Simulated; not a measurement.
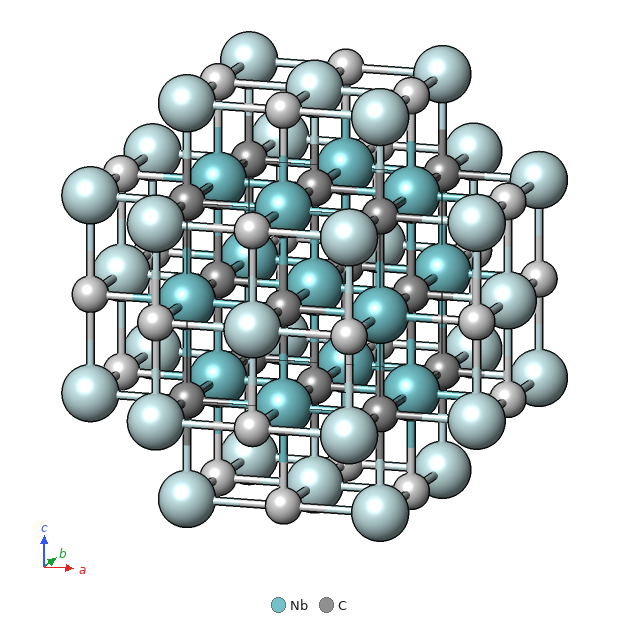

An orthographic ball-and-stick view of the structure, slightly off an axis. The wireframe shows the conventional unit cell. Every bond is drawn to its end, so some atoms lie outside the box, in fainter colours.

NbC, rock salt (NaCl type), space group Fm-3m (No. 225), a = 4.485 Å, b = 4.485 Å, c = 4.485 Å, α = 90.00°, β = 90.00°, γ = 90.00°. Origin of the cell: a random cell made by a generator, so it need not be a real form of the compound. Earlier steps of the study may have refined or changed the cell and positions. It was run through an electronic-structure code as a DFT input.

This one geometry was computed with an electronic-structure code (DFT, plane waves, PAW) at three levels of theory: LDA, r2SCAN and PBE.

Which level gives the highest pressure at this volume, and what does that say about its equilibrium volume?

Answer. Highest: PBE (0.0 GPa), which points to the largest equilibrium volume. Lowest, with the smallest volume: LDA (-12.0 GPa). Levels within 0.5 GPa of each other can't be told apart.

How does the band gap change with the level of theory?

Answer. All levels give a metal.

Collect the results in a table.

Answer.
| level | cutoff (eV) | k-mesh of the run's cell | gap (eV) | pressure (GPa) |
| --- | --- | --- | --- | --- |
| LDA | 420 | 22×22×22 | metal | -12.0 |
| r2SCAN | 500 | 22×22×22 | metal | -0.7 |
| PBE | 420 | 22×22×22 | metal | 0.0 |

Gaps are taken on the k-mesh, the band path or extra points of each run.

Wall time of the runs with 2 atoms in the input: PBE single point, 24 s; LDA single point, 25 s; r2SCAN single point, 35 s. They ran on one thread of Arm Neoverse V1. Launch command: `dft run input.yaml --threads 1 --pin off --max-ram 2560MiB --backend cpu --events-out ev --progress --plain --runs-dir out`. The times give a sense of scale, and aren't a controlled comparison. The hosts were shared, and the program was a development build.
